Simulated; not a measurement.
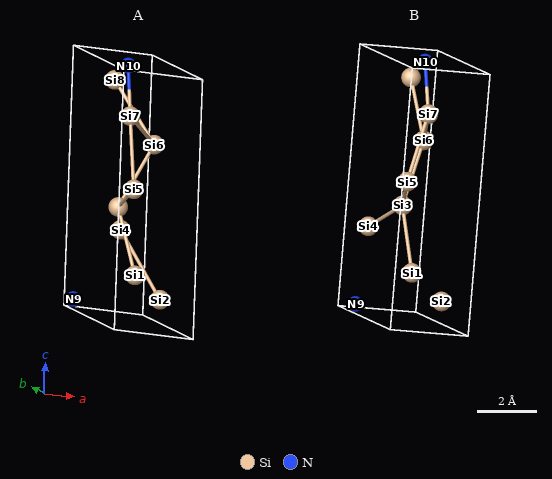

Two geometries of solid Si4N (a generated structure, set up in P1) (coarse preliminary run), drawn at one scale. One is the start of a relaxation, the other its converged end. A ball-and-stick model of the cell of the calculation, seen slightly off an axis.

Method: DFT PBE, scalar-relativistic, plane waves, PAW. Set-up: plane-wave cutoff 420 eV; k-point mesh 6 × 4 × 2; occupations gaussian; smearing width 0.1 eV; no spin polarisation; cell and atoms relaxed; force threshold 0.04 eV/Å; at most 70 steps.

### Which of the two is the end point?

Structure B is the relaxed one. The atom that moves furthest relative to the cell is Si4 (1.10 Å roughly along −a). By element the largest moves are Si 1.10 Å, N 0.37 Å. Cell: a 2.757 → 2.707 Å (−1.8 %), b 5.388 → 5.757 Å (+6.8 %), c 9.238 → 9.343 Å (+1.1 %), α 96.3° → 98.3°, β 97.4° → 92.5°, γ 100.1° → 99.7°. Volume +6.8 %. Some distances before and after: Si3–Si4 4.092 → 3.063 Å, Si2–Si4 2.749 → 3.600 Å, Si4–Si5 2.516 → 3.345 Å, Si6–Si7 2.648 → 3.473 Å. Bond angles that change, for instance: Si2–Si4–Si5 118.0° → 158.2°, Si4–Si2–N10 156.1° → 121.5°, Si3–Si6–Si8 121.5° → 152.8°. The space group stays P1 (No. 1). After 11 accepted moves (13 points after the start) the energy has fallen by 94.4 meV per atom. Largest force component: 0.53 eV/Å at the start, 0.027 eV/Å at the end. Pressure: 0.90 GPa at the start and 0.20 GPa at the end. The line search rejected the trial step at point 9 of the run, counted from 0. At 1 point the geometry stayed and the basis and grid were re-selected for the new cell (energy shift of 2.2 meV per atom at most each time). The run took 3 min on 1 thread of Intel(R) Xeon(R) Processor @ 2.70GHz (shared host), peak memory 0.42 GiB.

Limits of the set-up: the k-point mesh may be coarse for a cell with partly filled bands.
